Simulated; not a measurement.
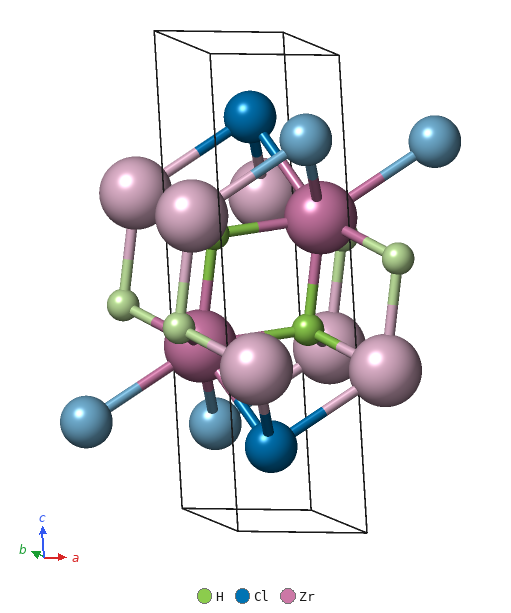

Drawn in the ball-and-stick manner and seen slightly off an axis. Thin lines show the simulation cell, with boundary atoms drawn in all their periodic places. Periodic images bonded to atoms of the box are shown as well, in fainter colours.

```xyz
6
Lattice="1.7587 3.0461 0.0000 -1.7587 3.0461 0.0000 -1.7587 1.0154 8.6042" Properties=species:S:1:pos:R:3 pbc="T T T"
H    -1.7587    3.0461    5.1109
H     0.0000    4.0615    3.4933
Cl    0.0000    2.0308    1.4446
Cl   -1.7587    5.0769    7.1596
Zr   -1.7587    3.0461    3.0260
Zr    0.0000    4.0615    5.5782
```

Results below were computed with an electronic-structure code, DFT, PAW plane waves, PBE; the settings were a 420 eV plane-wave basis, k-points on a 9×9×9 grid, Fermi-Dirac smearing of 0.013 eV, no spin polarisation.

Q: How are the electrons shared out in a Bader analysis?

A: Zr +1.50 e; H -0.77 e; Cl -0.73 e.

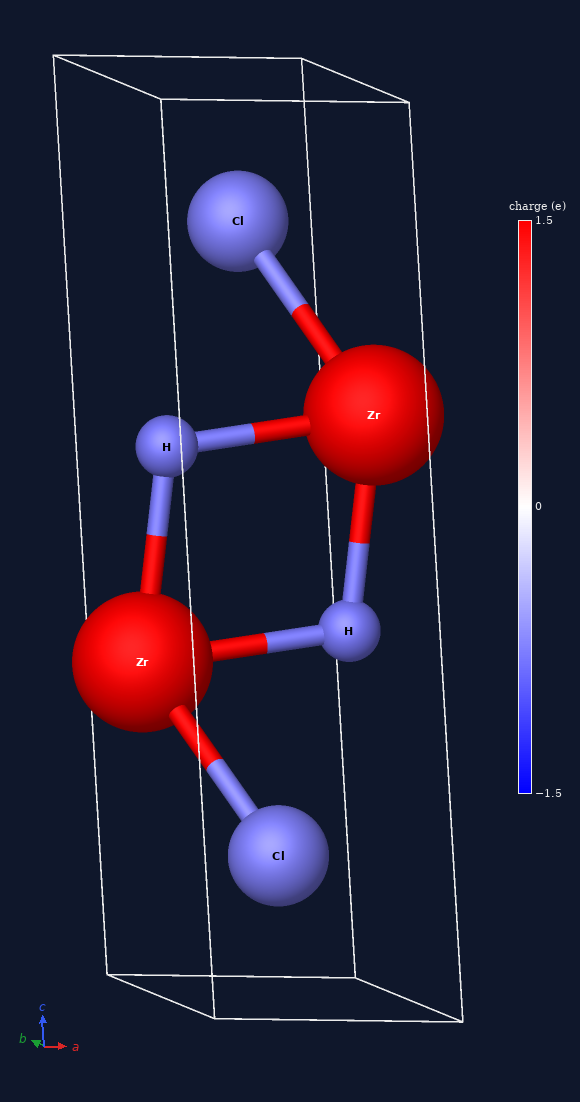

The atoms coloured by those charges.

The picture shows a generated cell, made by putting these elements into a known structure type (the compound may or may not exist in this form); the geometry isn't optimised. It was run through an electronic-structure code as a DFT input.

At this level of theory the cell isn't at rest (force components up to 0.6 eV/Å), so its distances can differ from those at equilibrium, the more so the softer the solid.

Cost: the run behind this (6 atoms in its input) took 53 s (wall time) on one thread (processor not recorded). The program was a development build.
